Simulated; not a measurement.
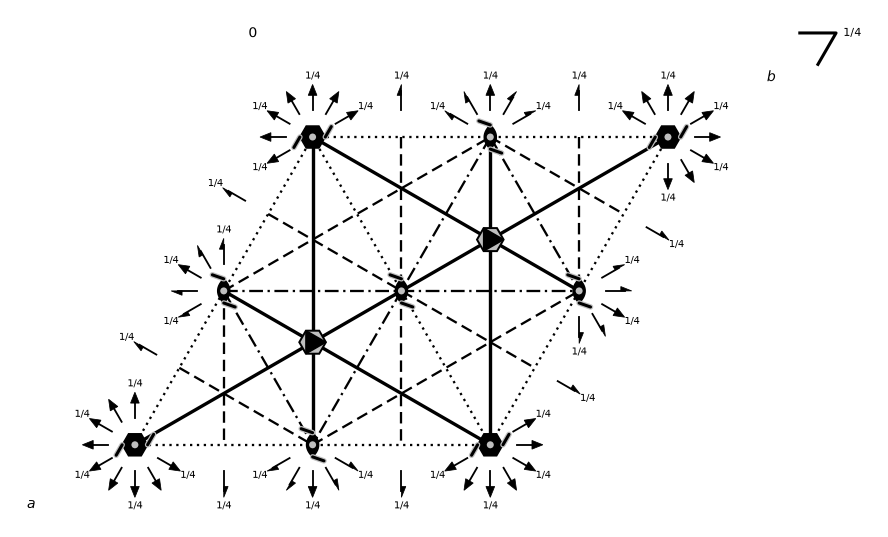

Symmetry elements of a space group, projected down c, computed from the operations of a computed or model structure of composition Te2W, which need not be its known form.

Graphical symbols as in the International Tables (origin upper left, heights as fractions; handed screw axes are marked by their printed symbols).

Q: Give the Hermann–Mauguin symbol and number.

A: P6_3/mmc, No. 194; primitive hexagonal, point group 6/mmm, 24 general positions a cell.

Q: List the elements shown.

A: −6 axes along c at (1/3, 2/3), (2/3, 1/3); 6₃ axes along c at (0, 0); 2₁ axes along c at (0, 1/2), (1/2, 0), (1/2, 1/2); inversion centres at (0, 0), (0, 1/2), (1/2, 0), (1/2, 1/2); mirror planes holding c and [1 2 0] or [2 1 0] or [−1 1 0]; in-plane glide planes holding c and [1 2 0] or [2 1 0] or [−1 1 0]; c glide planes normal to a*, at x = 0; n glide planes normal to a*, at x = 1/2; c glide planes normal to b*, at y = 0; n glide planes normal to b*, at y = 1/2; c glide planes holding c and [1 1 0]; diagonal glide planes holding c and [1 1 0]; a mirror plane normal to c at height 1/4; 2 axes along [1 1 0] at height 0; 2 axes along [1 2 0] at height 1/4; 2 axes along [2 1 0] at height 1/4; 2 axes along [−1 1 0] at height 1/4; 2 axes along a at height 0; 2 axes along b at height 0; 2₁ axes along [1 1 0] at height 0; 2₁ axes along [1 2 0] at height 1/4; 2₁ axes along [2 1 0] at height 1/4; 2₁ axes along [−1 1 0] at height 1/4; 2₁ axes along a at height 0; 2₁ axes along b at height 0. Heights repeat every half period; positions are (a, b) fractions, modulo 1.

Run time: the PBE-D3(BJ) relaxation behind this (6 atoms in its input) needed 23 s of wall time on 2 threads of AMD EPYC 7R13 (Zen 3), with a peak memory of 0.77 GiB. Launch command: `dft run input.yaml --threads 2 --pin off --max-ram 20275MiB --backend cpu --events-out ev --progress --plain --runs-dir out`. The host was shared, and the program was a development build.
